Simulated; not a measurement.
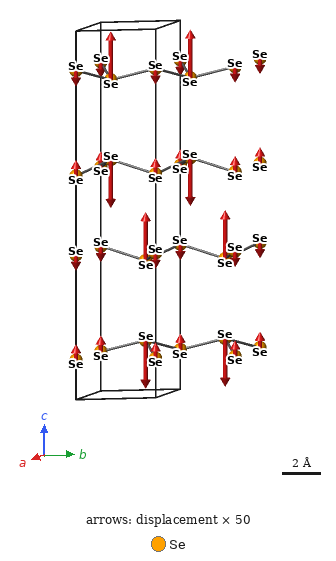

A relaxation of solid Se (built on the C_194 type). The starting structure is drawn; red arrows show the displacements (the part carried along by the change of the cell is left out), magnified 50 times.

Style: ball-and-stick. Shown: the cell of the calculation, repeated 1 × 2 × 1 with one cell outlined, slightly off an axis.

Case: C type (P6_3/mmc, No. 194).

These are results of DFT PBE, scalar-relativistic, plane waves, PAW, not measurements.

Input file:
```yaml
crystal:
  lattice:
    - [4.3009966477, 0.0, 0.0]
    - [-2.1504983238, 3.7247723585, 0.0]
    - [0.0, 0.0, 19.5995383367]
  atoms:
    - { symbol: Se, position: [0.0, 0.0, 0.1068400574] }
    - { symbol: Se, position: [0.0, 0.0, 0.6068400574] }
    - { symbol: Se, position: [0.0, 0.0, 0.3931599426] }
    - { symbol: Se, position: [0.0, 0.0, 0.8931599426] }
    - { symbol: Se, position: [0.3333333333, 0.6666666667, 0.1418665618] }
    - { symbol: Se, position: [0.6666666667, 0.3333333333, 0.6418665618] }
    - { symbol: Se, position: [0.3333333333, 0.6666666667, 0.3581334382] }
    - { symbol: Se, position: [0.6666666667, 0.3333333333, 0.8581334382] }
basis:
  ecutwfc: 420
kpoints:
  mp_grid: { grid: [12, 12, 2] }
hamiltonian:
  xc: pbe
scf:
  occupations: { method: gaussian, width: 0.1 }
output:
  forces: true
  stress: true
  eigenvalues: true
relax:
  adjacent_minimum: "off"
  f_tol: 0.01
  max_steps: 80
  cell: { stress_tol: 0.05 }
```

### What did the optimiser do to the structure, and how much energy did it gain?

Over 5 accepted moves (7 points after the start) the energy falls by 4.5 meV per atom. The largest force component goes from 0.19 to 0.00034 eV/Å. Pressure: 0.54 GPa at the start and 0.00 GPa at the end. The line search rejected the trial step at point 1 of the run, counted from 0. At 1 point the geometry stayed and the basis and grid were re-selected for the new cell (energy shift of 0.1 meV per atom at most each time). The largest moves relative to the cell, 0.052 Å, are those of Se5, Se6, Se7 and Se8. Se7 goes along +c. The volume changes by +5.5 %, with a = b 4.301 → 4.340 Å (+0.9 %), c 19.600 → 20.314 Å (+3.6 %). Among the contacts that change: Se1–Se5 2.576 → 2.587 Å. The space group stays P6_3/mmc (No. 194).

Timing: the PBE cell relaxation behind this (8 atoms in its input) took 7.7 min on one thread (processor not recorded). The program was a development build.
